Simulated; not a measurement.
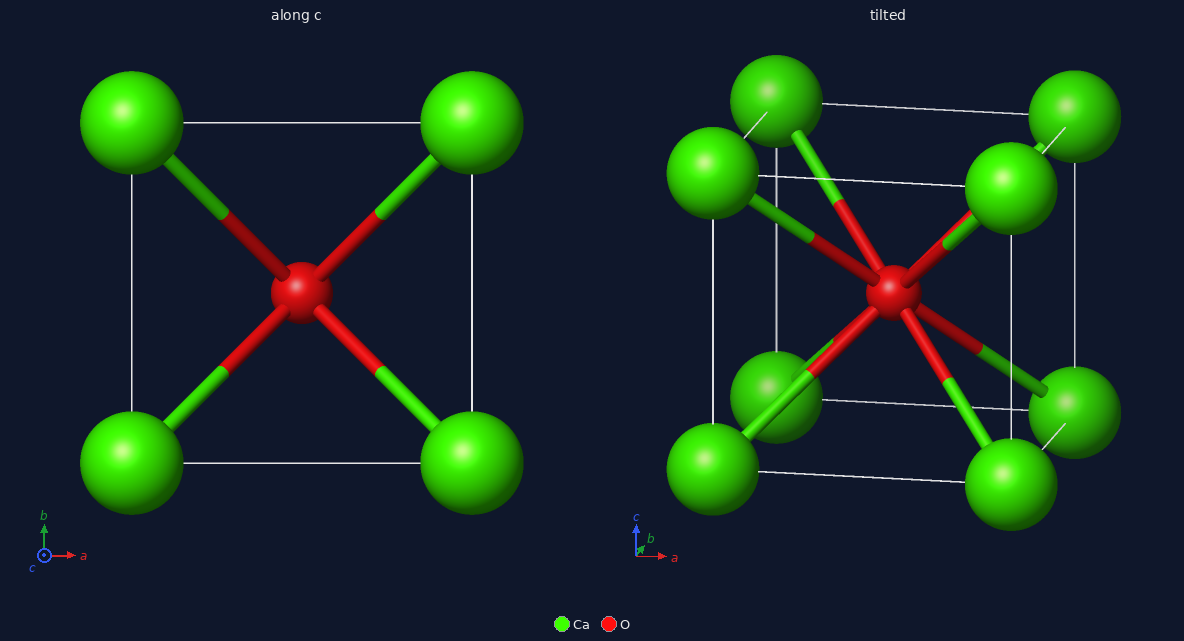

We look at a ball-and-stick model of the crystal along the c axis and slightly off an axis. The edges of the simulation cell are marked.

Here is the input:
```yaml
crystal:
  lattice:
    - [2.9032089672, 0.0, 0.0]
    - [0.0, 2.9032089672, 0.0]
    - [0.0, 0.0, 2.9032089672]
  atoms:
    - { symbol: Ca, position: [0.0, 0.0, 0.0] }
    - { symbol: O, position: [0.5, 0.5, 0.5] }
kpoints:
  mp_grid: { grid: [8, 8, 8] }
hamiltonian:
  xc: pbe
scf:
  occupations: { method: fixed }
gw:
  n_empty_bands: 39
  ecut_chi: 80
  qp_bands: [v2, c2]
  qp_kpoints: band_edges
  screening: { model: contour_deformation }
```

All computed values are from G0W0 on PBE, plane waves, PAW. Settings: plane-wave cutoff 420 eV, the zone sampled with 8×8×8 points, no spin polarisation.

**What is the electronic character?**

A semiconductor with a GW gap of 4.85 eV on the k-mesh; by the Kohn–Sham levels that the GW step starts from, with a gap of 2.77 eV, indirect; the smallest direct gap is 3.08 eV.

The structure comes from a structure type filled with these elements by a generator (whether the compound takes this form wasn't checked). Earlier steps of the study may have refined or changed the cell and positions. A calculation with the program used it as input.

Timing: the run behind this (2 atoms in its input) took 56 s (wall time) on one NVIDIA H100 GPU, with one thread of AMD EPYC 7R13 (Zen 3). The host was shared with other jobs. The program was a development build.
